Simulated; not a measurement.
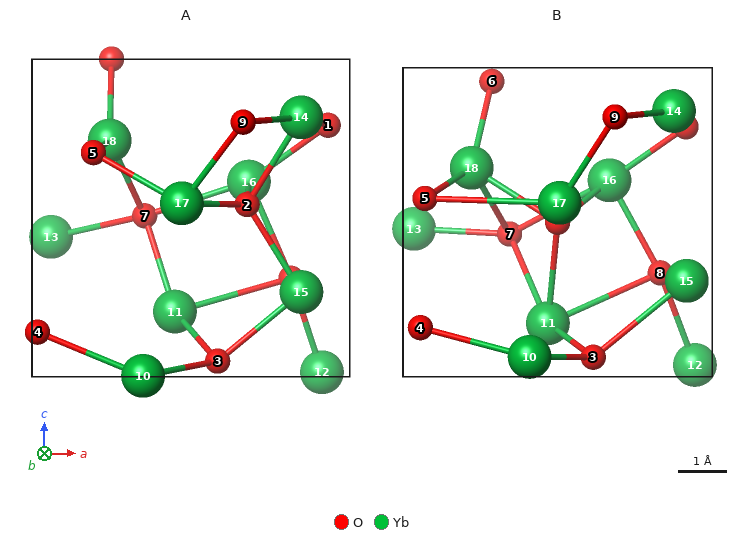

Two geometries of an amorphous cell of composition YbO (coarse preliminary run), drawn at one scale. One is the start of a relaxation, the other its converged end. A ball-and-stick model of the cell of the calculation (origin shifted), seen along the b axis.

Theory: DFT PBEsol, scalar-relativistic, plane waves, PAW. Set-up: plane-wave cutoff 420 eV; k-point mesh 1 × 1 × 1; occupations gaussian; smearing width 0.05 eV; no spin polarisation; cell relaxed at fixed shape; force threshold 0.05 eV/Å; at most 45 steps.

**Which geometry has the lower energy?**

Structure A is the relaxed one. Over 20 accepted moves (25 points after the start) the energy falls by 134 meV per atom. The largest force component goes from 1.9 to 0.027 eV/Å. The pressure goes from 8.28 to −0.22 GPa. The line search rejected the trial steps at points 5, 11, 23 of the run, counted from 0. At 2 points the geometry stayed and the basis and grid were re-selected for the new cell (energy shift of 4.0 meV per atom at most each time). The atom that moves furthest relative to the cell is O2 (1.33 Å roughly along [3 −1 1]). Largest moves by element: O 1.33 Å, Yb 0.60 Å. The drawn cell changes as follows: a = b = c 6.489 → 6.667 Å (+2.7 %); the volume changes by +8.5 %. Among the contacts that change: O5–Yb15 2.160 → 3.901 Å, O5–Yb10 4.001 → 2.322 Å, O2–Yb14 3.558 → 2.245 Å, O2–Yb18 2.262 → 3.446 Å. New bonds form, among them: O2–Yb14 (3.56 → 2.25 Å), O2–Yb15 (3.00 → 2.16 Å), O5–Yb10 (4.00 → 2.32 Å). Bonds break, among them: O2–Yb11 (2.35 → 3.30 Å), O2–Yb18 (2.26 → 3.45 Å), O5–Yb15 (2.16 → 3.90 Å). Bond angles that change, for instance: Yb14–O5–Yb17 125.6° → 166.5°, O2–Yb17–O5 72.3° → 108.6°, O2–Yb17–O9 122.5° → 87.2°. The run may lie on a higher electronic state than the lowest, so the end point isn't shown to be the ground-state structure. The run took 84 s on 8 threads of Arm Neoverse V1, on a shared host, peak memory 0.52 GiB.

Limits of the set-up: the periodic images lie only 6.5 Å apart, so the values are limited by the cell's size; 4f states are treated without a Hubbard U.
